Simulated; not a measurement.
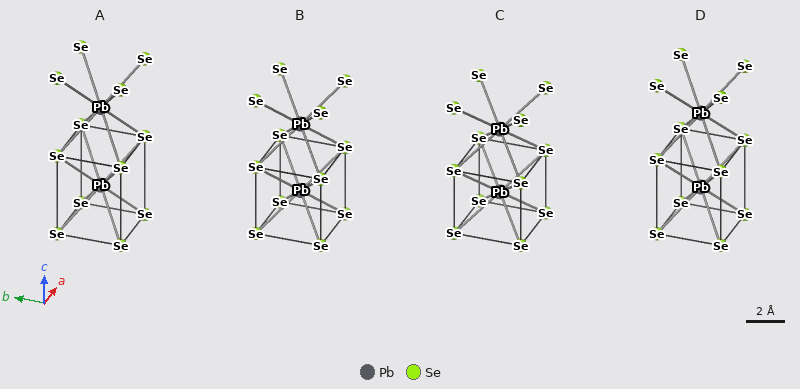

4 geometries from one relaxation of crystalline PbSe (built on the CuAu (L1_0)_123 type) (coarse preliminary run), in shuffled order. Style: ball-and-stick. Shown: the cell of the calculation, repeated 1 × 1 × 2 with one cell outlined, from a free direction.

Case: CuAu (L1_0) type (P4/mmm, No. 123).

The calculation used DFT r2SCAN, scalar-relativistic, plane waves, PAW. Set-up: plane-wave cutoff 500 eV; k-point mesh 6 × 6 × 4; occupations gaussian; smearing width 0.1 eV; no spin polarisation; cell and atoms relaxed; force threshold 0.04 eV/Å; at most 70 steps.

### Order the frames from highest to lowest energy.

A, D, B, C. They are steps 0, 1, 3, 5, at +328 meV per atom, +199 meV per atom, +29.6 meV per atom relative to the last. Over 4 accepted moves (5 points after the start) the energy falls by 328 meV per atom. All forces vanish by symmetry, so only the cell relaxes. The pressure goes from −4.98 to 0.24 GPa. The SCF was repeated once at an unchanged geometry on a basis and grid sized afresh for the cell, which shifted the energy by less than 0.05 meV per atom at most. No atom moves by more than 0.005 Å relative to the cell. Cell: a = b 3.587 → 3.753 Å (+4.6 %), c 4.701 → 3.782 Å (−19.5 %). Volume −11.9 %. Near-neighbour distances that change, for instance: Pb–Se 3.458 → 3.259 Å. The space group, which depends on the tolerance, stays P4/mmm (No. 123). Cost: 45 s on 1 thread of Arm Neoverse V1, with other jobs on the host, peak memory 0.47 GiB.
